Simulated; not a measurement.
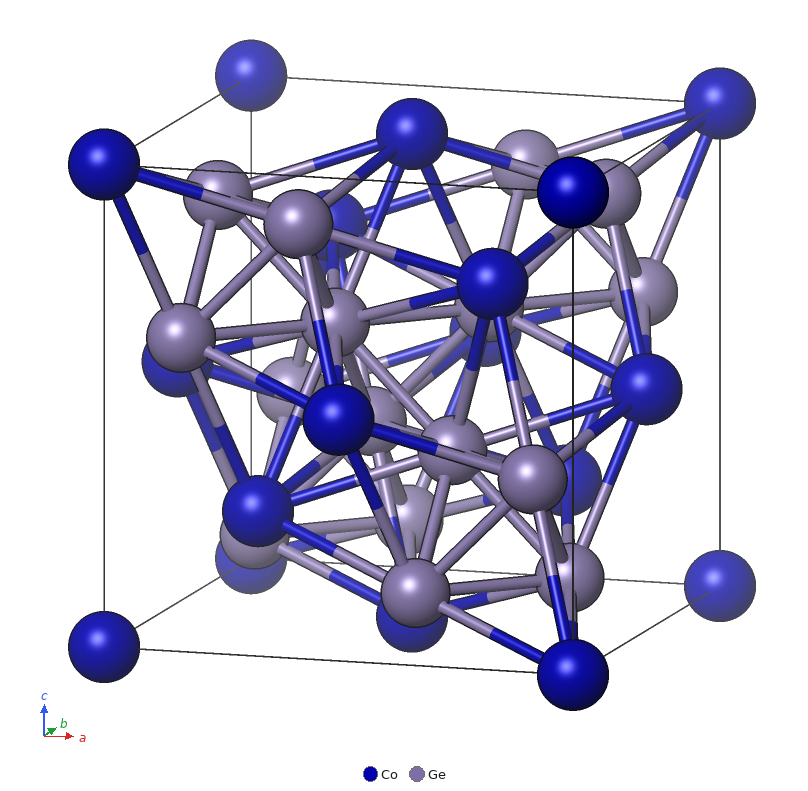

An orthographic ball-and-stick view of the structure, slightly off an axis. Lines trace the edges of the conventional unit cell. Cell: a = 7.45 Å, b = 7.45 Å, c = 7.45 Å, α = 90.00°, β = 90.00°, γ = 90.00°.

The model was built from a random cell made by a generator, so it need not be a real form of the compound. Earlier steps of the study may have refined or changed the cell and positions. The program was used for an electronic-structure calculation on it.

> What is this?

The formula is CoGe₂. It takes space group Fd-3m (No. 227) on a face-centred cubic lattice. The structure is of the kind named cubic Laves phase (C15, MgCu₂ type). The cell has 24 atoms, namely 8 Co, 16 Ge. Co is coordinated by twelve Ge at about 3.1 Å. The coordination shell of Ge holds six Co and six Ge (about 3.1 Å to Co, 2.6 Å to Ge). The bonds build a three-dimensional framework.

Computational set-up: unnamed code, DFT PBE, scalar-relativistic, plane waves, PAW, a 420 eV plane-wave basis, k-points about 0.15 Å⁻¹ apart, Gaussian smearing of 0.1 eV, collinear spins.

> Which atoms carry magnetic moments in this run, and how do they order?

The state reached is ferromagnetic. Sizes: Co 1.6 μB; net moment 3.0 μB in the run's cell of 6 atoms.

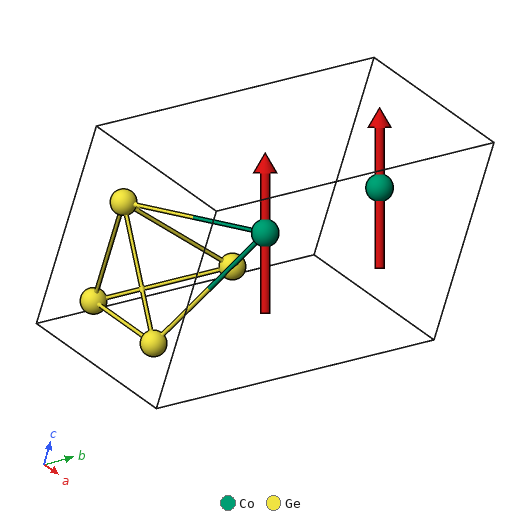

Site moments above 0.25 μB as arrows, small induced ones on non-metal atoms left out (red along the largest or up, blue against, purple across). The run's cell of 6 atoms is drawn, so axes and origin can differ from the first picture.

> Is the electronic structure metallic or gapped?

No gap: in this calculation bands cross the Fermi level.

> List the Bader charges.

Co +0.15 e; Ge -0.07 e.

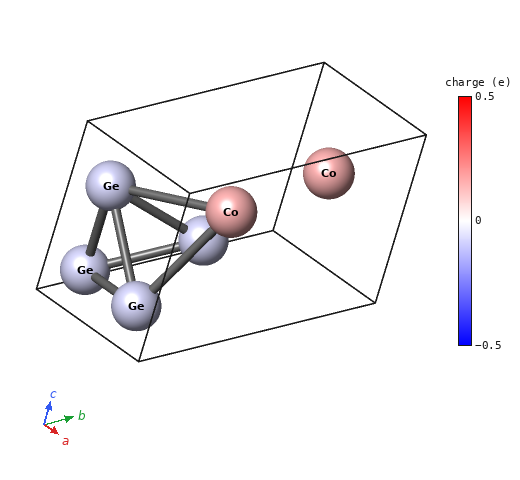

The atoms coloured by those charges. The run's cell of 6 atoms is drawn, so axes and origin can differ from the first picture.

> Are forces and stress small enough to call this relaxed?

Yes. All forces vanish to within 0.01 eV/Å. The pressure is 0.0 GPa, close to zero.

Cost: the run behind this (6 atoms in its input, 3 SCF iterations) took 1.8 min (wall time) on one thread of Intel Xeon at 2.7 GHz, with a peak memory of 0.74 GiB. Launch command: `dft run input.yaml --threads 1 --pin off --max-ram 2560MiB --backend cpu --events-out ev --progress --plain --runs-dir out`. The host was shared, so the time is rough. The program was a development build.
